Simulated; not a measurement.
## Geometry relaxation, with input and output: GaSb (part 2 of 2)

GaSb (2 atoms in the cell); DFT, PBE, plane waves, PAW, no spin polarisation; cutoff 420 eV, 8×8×8 k-mesh, Fermi–Dirac smearing of 0.02 eV. The structure was built on a prototype by a generator.

Geometry of the input (Å; fractional positions):
```
0.0000  2.7696  2.7696
2.7696  0.0000  2.7696
2.7696  2.7696  0.0000
Ga 0.0000  0.0000  0.0000
Sb 0.5000  0.5000  0.5000
```

```
basis re-selected at this cell: Δ(F+E_penalty+E_count) = -1.530e-3 eV, ΔP = +0.007 GPa vs the last step (what re-selecting the basis moved, of the pressure what is left beyond the Pulay correction that the steps carried, after the strain that the cell walked since its last selection, with what the two solves' SCF thresholds leave and, on support functions, any second-order correction that the steps lacked; it is no measure of the basis error at this ecutwfc). The dense FFT grid was sized anew with the basis: this SCF ran on 30×30×30 points, the steps before it on 27×27×27, so part of this shift can come from that change (see relax.cell in the input reference). This SCF's stress stands 2.71e-2 GPa from its target on what of the cell is left free (relax.cell.stress_tol is 5.00e-2 GPa) and its largest allowed force component is 2.14e-29 eV/Å (relax.f_tol is 5.00e-3 eV/Å): within both
SCF converged after 7 iterations
Free energy (F): -10267.448099 eV
Harris-Foulkes:  -10267.448099 eV  (|F-HF|=7.28e-12)
Internal energy: -10267.447050 eV  (E = F + TS)
E sigma→0 (E₀):  -10267.447574 eV
Entropy (-TS):   -0.001049 eV (-0.524 meV/atom)
Fermi energy:    9.440200 eV
--- Per-component energies (eV) ---
  E_band       = -205.206738
  E_kinetic    = 321.436182
  E_local      = -3418.312395  (includes V_loc(G=0)·N_el)
  E_nonlocal   = 785.257618
  E_hartree    = 1581.384885
  E_xc         = -207.375794
  E_vxc        = -153.909364  (∫ρ·V_xc dr)
  E_paw        = -6562.243595  (= ΣΔE_a)
  E_vpaw       = -902.448400  (= ΣTr[D̂ρ^β])
  E_aug_tail   = -0.000131  (compensation charges beyond the density's cutoff)
  E_ewald      = -2767.593820
  E_smearing   = -0.001049  (= −TS)
  E_closure    = -0.000000  (closes the sum)
  Σ components = -10267.448099   (vs F -10267.448099, Δ=0.00e0)
--- Forces (eV/Å), atoms counted from 1 ---
  atom   1  Ga    -0.00000000     0.00000000     0.00000000
  atom   2  Sb     0.00000000    -0.00000000    -0.00000000
  max |Σ_I F_I| component: 4.13e-29 eV/Å
--- Stress (GPa, compression-positive) ---
       -0.027055       0.000000       0.000000
        0.000000      -0.027055      -0.000000
        0.000000      -0.000000      -0.027055
  P = ⅓ Tr σ = -0.0271 GPa (-0.271 kbar)
--- Band table (eV; the first three rows and the last of 29) ---
  k-point 0: bands = ["-19.2416", "-19.2416", "-19.2321", "-19.2321", "-19.2321", "-5.1779", "-5.1779", "-5.1606", "-5.1606", "-5.1606", "-2.1325", "9.2975", "9.7465", "9.7465", "9.7465", "15.7373", "15.7373", "15.7373"]
  k-point 1: bands = ["-19.2415", "-19.2415", "-19.2318", "-19.2312", "-19.2312", "-5.1807", "-5.1807", "-5.1609", "-5.1590", "-5.1590", "-1.9390", "7.4064", "9.7418", "9.7418", "11.1161", "14.7652", "14.7652", "15.0293"]
  k-point 2: bands = ["-19.2416", "-19.2416", "-19.2310", "-19.2289", "-19.2289", "-5.1882", "-5.1882", "-5.1619", "-5.1544", "-5.1544", "-1.3701", "5.2495", "9.7822", "9.7822", "11.7760", "13.3523", "13.3523", "13.9336"]
  k-point 28: bands = ["-19.2446", "-19.2388", "-19.2286", "-19.2286", "-19.2215", "-5.2341", "-5.1860", "-5.1563", "-5.1563", "-5.1386", "1.0775", "3.8553", "5.6462", "5.6462", "11.6674", "12.8735", "16.3561", "16.3561"]
--- Relaxed structure (3 steps of the walk, 3 accepted, 1 SCFs on fresh bases) ---
  F+E_penalty+E_count = -10267.44809854 eV   max|allowed force component| = 2.140e-29 eV/Å   (the final SCF, on the basis selected at the relaxed cell)
  cell:  # Å, volume = 48.9045 Å³
    - [1.0397743554627564e-33, 2.9025052391588217, 2.9025052391588217]
    - [2.9025052391588217, 1.0286282291407973e-33, 2.9025052391588217]
    - [2.9025052391588217, 2.9025052391588217, -2.0699948883638334e-35]
  atoms:
    - { symbol: Ga, position: [3.766668736334362e-35, -2.8974374894903453e-35, -4.056412485286562e-35] }
    - { symbol: Sb, position: [0.5, 0.5, 0.5] }
```

### File rho_z.tsv
```
# z_ang	rho[e/angstrom^3]
# format = dft-planar-average/11
# lattice	0.000000000	2.902505239	2.902505239
# lattice	2.902505239	0.000000000	2.902505239
# lattice	2.902505239	2.902505239	-0.000000000
# sites	2
# site	31	-0.000000000	-0.000000000	0.000000000
# site	51	2.902505239	2.902505239	2.902505239
0.000000	1.246871e0
0.136825	1.117476e0
0.273651	8.235654e-1
0.410476	5.394815e-1
0.547302	3.580832e-1
0.684127	2.712017e-1
0.820952	2.389685e-1
0.957778	2.345489e-1
1.094603	2.497401e-1
1.231429	2.883739e-1
1.368254	3.618630e-1
1.505080	4.826575e-1
1.641905	6.502685e-1
1.778730	8.369931e-1
1.915556	9.881571e-1
2.052381	1.046696e0
2.189207	9.881571e-1
2.326032	8.369931e-1
2.462857	6.502685e-1
2.599683	4.826575e-1
2.736508	3.618630e-1
2.873334	2.883739e-1
3.010159	2.497401e-1
3.146984	2.345489e-1
3.283810	2.389685e-1
3.420635	2.712017e-1
3.557461	3.580832e-1
3.694286	5.394815e-1
3.831111	8.235654e-1
3.967937	1.117476e0
```

### File v_z.tsv
```
# z_ang	v_es[eV]	v_tot[eV]
# format = dft-planar-average/11
# xc	pbe
# density_cutoff_ev	1680
# datasets	Ga=:simpson_from_first_knot:soft	Sb=:simpson_from_first_knot:soft
# lattice	0.000000000	2.902505239	2.902505239
# lattice	2.902505239	0.000000000	2.902505239
# lattice	2.902505239	2.902505239	-0.000000000
# sites	2
# site	31	-0.000000000	-0.000000000	0.000000000
# site	51	2.902505239	2.902505239	2.902505239
0.000000	6.430710e0	-3.354019e0
0.136825	6.458543e0	-3.314324e0
0.273651	6.539441e0	-3.194189e0
0.410476	6.662218e0	-3.002329e0
0.547302	6.805585e0	-2.765721e0
0.684127	6.917581e0	-2.560776e0
0.820952	6.930822e0	-2.500557e0
0.957778	6.807583e0	-2.650966e0
1.094603	6.531958e0	-3.026676e0
1.231429	6.106582e0	-3.625168e0
1.368254	5.610100e0	-4.358528e0
1.505080	5.155872e0	-5.073174e0
1.641905	4.791115e0	-5.674720e0
1.778730	4.528671e0	-6.119821e0
1.915556	4.371686e0	-6.390156e0
2.052381	4.319626e0	-6.480399e0
2.189207	4.371686e0	-6.390156e0
2.326032	4.528671e0	-6.119821e0
2.462857	4.791115e0	-5.674720e0
2.599683	5.155872e0	-5.073174e0
2.736508	5.610100e0	-4.358528e0
2.873334	6.106582e0	-3.625168e0
3.010159	6.531958e0	-3.026676e0
3.146984	6.807583e0	-2.650966e0
3.283810	6.930822e0	-2.500557e0
3.420635	6.917581e0	-2.560776e0
3.557461	6.805585e0	-2.765721e0
3.694286	6.662218e0	-3.002329e0
3.831111	6.539441e0	-3.194189e0
3.967937	6.458543e0	-3.314324e0
```

### Trajectory as extended XYZ (Å, eV, eV/Å), 4 frames, from step=1 to step=4
```
2
Lattice="0.0000 2.7696 2.7696 2.7696 0.0000 2.7696 2.7696 2.7696 0.0000" Properties=species:S:1:pos:R:3:forces:R:3 step=1 energy=-10267.26153 pressure_GPa=10.82
Ga    0.0000    0.0000    0.0000    0.0000   0.0000   0.0000
Sb    2.7696    2.7696    2.7696    0.0000   0.0000   0.0000
2
Lattice="0.0000 2.9046 2.9046 2.9046 0.0000 2.9046 2.9046 2.9046 0.0000" Properties=species:S:1:pos:R:3:forces:R:3 step=2 energy=-10267.44648 pressure_GPa=-0.16
Ga    0.0000    0.0000    0.0000    0.0000   0.0000   0.0000
Sb    2.9046    2.9046    2.9046    0.0000   0.0000   0.0000
2
Lattice="0.0000 2.9025 2.9025 2.9025 0.0000 2.9025 2.9025 2.9025 0.0000" Properties=species:S:1:pos:R:3:forces:R:3 step=3 energy=-10267.44657 pressure_GPa=-0.03
Ga    0.0000    0.0000    0.0000    0.0000   0.0000   0.0000
Sb    2.9025    2.9025    2.9025    0.0000   0.0000   0.0000
2
Lattice="0.0000 2.9025 2.9025 2.9025 0.0000 2.9025 2.9025 2.9025 0.0000" Properties=species:S:1:pos:R:3:forces:R:3 step=4 energy=-10267.44810 pressure_GPa=-0.03
Ga    0.0000    0.0000    0.0000    0.0000   0.0000   0.0000
Sb    2.9025    2.9025    2.9025    0.0000   0.0000   0.0000
```

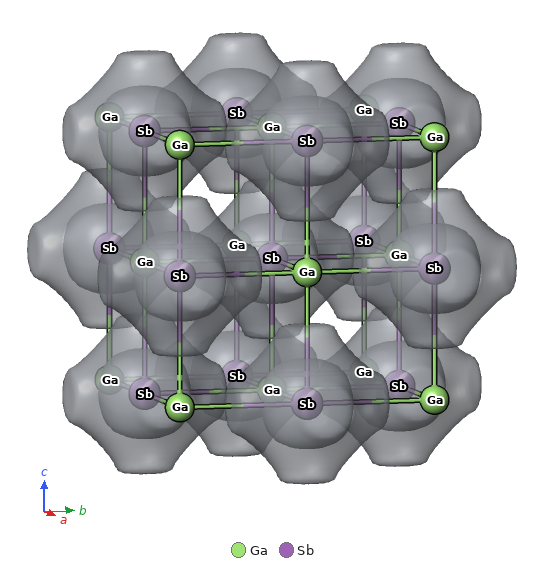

Isosurface of the electron localisation function at 0.4 (grey), seen slightly off an axis. Core shells and regions of very low density are left out. Sticks mark near contacts. The outline is the cell set on symmetry axes. Values along some short contacts: Ga–Sb (2.90 Å): the ELF is about 0.55 at the midpoint. The plotted fields are those of the smooth pseudo-waves, so they aren't physical inside the PAW spheres.

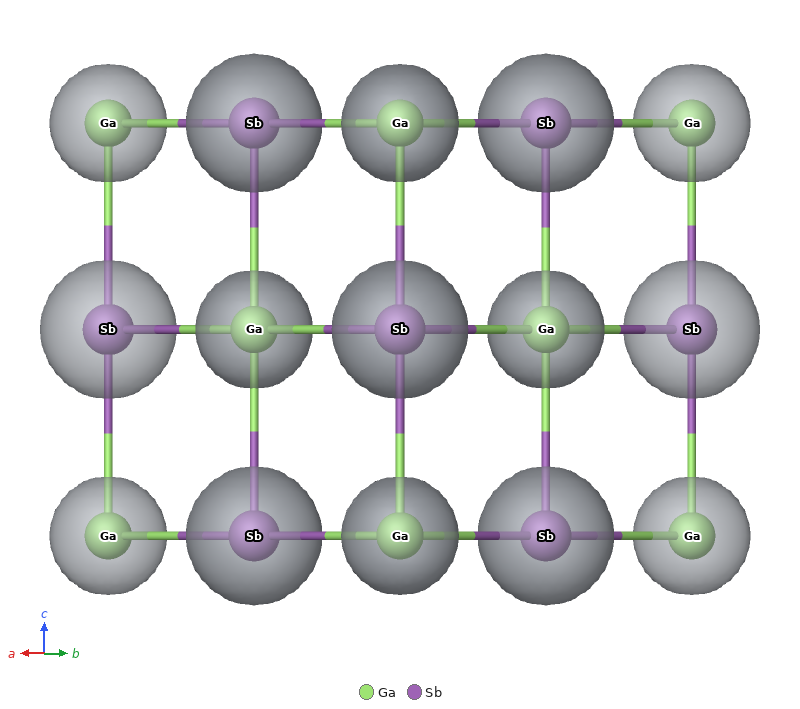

Isosurface of the valence charge density (pseudo) at 0.6 e/Å³ (grey), seen along [110]. Sticks mark near contacts. The outline is the cell set on symmetry axes. At this value the density breaks into separate islands; it holds about 70 % of the electrons treated as valence (semicore included). It is pinched off along the Ga–Sb (2.90 Å) contacts. On the grid the lowest density along these lines, outside the cores, is 0.25 e/Å³ (Ga–Sb, 2.90 Å).

### Summary

| quantity | value |
| --- | --- |
| outcome | converged |
| space group (tolerance 0.01 Å) | Fm-3m (225) |
| electrons treated | 28 |
| free energy | −10267.4481 eV |
| Fermi energy | 9.440 eV |
| band gap | none (metallic) |
| pressure | −0.03 GPa |
| final volume | 48.90 Å³ |
| largest force (length of the vector) at the end | under 0.001 eV/Å |
| final cell | a = 4.105 Å, b = 4.105 Å, c = 4.105 Å, α = 60.00°, β = 60.00°, γ = 60.00° |
| wall time | 3.9 s (CPU time 7.3 s) |
| peak memory | 0.35 GiB |

Hardware used: 2 threads of Arm Neoverse V1. The host was shared with other jobs. The program was a development build.
